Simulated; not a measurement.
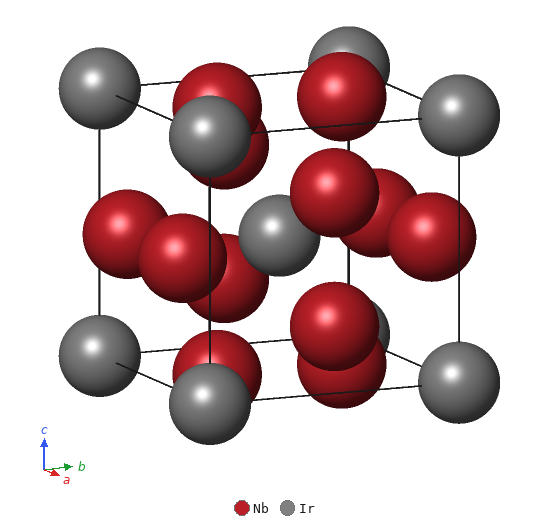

A spheres-only rendering, viewed slightly off an axis. Atoms at the boundary of the simulation cell (the box) are drawn once for each face, edge or corner they touch.

```xyz
8
Lattice="5.1272 0.0000 0.0000 0.0000 5.1272 0.0000 0.0000 0.0000 5.1272" Properties=species:S:1:pos:R:3 pbc="T T T"
Nb    1.2818    0.0000    2.5636
Nb    2.5636    3.8454    0.0000
Nb    3.8454    0.0000    2.5636
Nb    2.5636    1.2818    0.0000
Nb    0.0000    2.5636    3.8454
Nb    0.0000    2.5636    1.2818
Ir    0.0000    0.0000    0.0000
Ir    2.5636    2.5636    2.5636
```

Computational set-up: DFT, PAW plane waves, PBE, wavefunction cutoff 420 eV, k-grid 5×5×5, cold smearing of 0.028 eV, no spin polarisation.

How are the electrons shared out in a Bader analysis?

Nb +0.69 e; Ir -2.06 e.

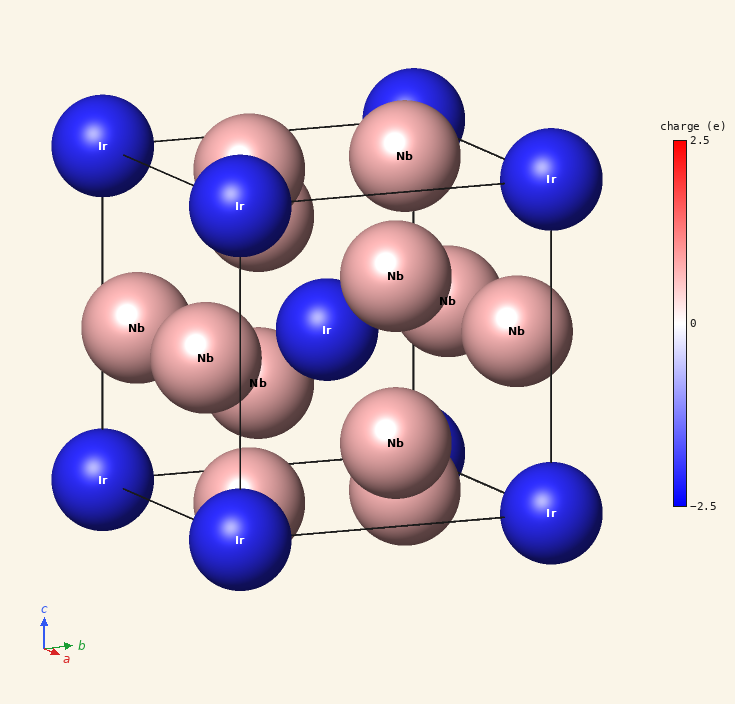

The atoms coloured by those charges.

The structure is a generated cell, made by putting these elements into a known structure type (the compound may or may not exist in this form); no relaxation was done. The program was used for an electronic-structure calculation on it.

At this level of theory the cell isn't at rest (compressed, at 6 GPa), so its distances can differ from those at equilibrium, the more so the softer the solid.

Timing: the run behind this (8 atoms in its input) took 79 s on one thread (processor not recorded). The program was a development build.
